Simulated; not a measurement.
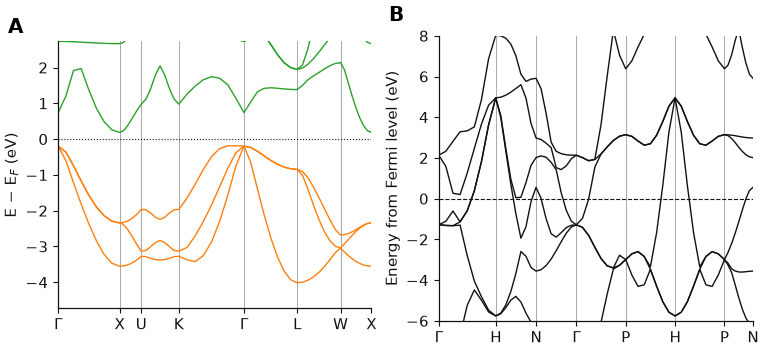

Two computed band structures (energies from the Fermi level, put mid-gap where there is a gap).

Match each plot to its system.
1. Li3Bi, space group Fm-3m (No. 225), 4 atoms in the cell; PBE, the program
2. W, space group Im-3m (No. 229), 1 atom in the cell; PBE, the program

A is 1 (Li3Bi: gap 0.4 eV, path Γ–X–U–K–Γ–L–W–X); B is 2 (W: metal, path Γ–H–N–Γ–P–H–P–N).

Of two timed runs behind this, the shorter needed 23 s of wall time and the longer 24 s, on one thread (processor not recorded). The program was a development build.
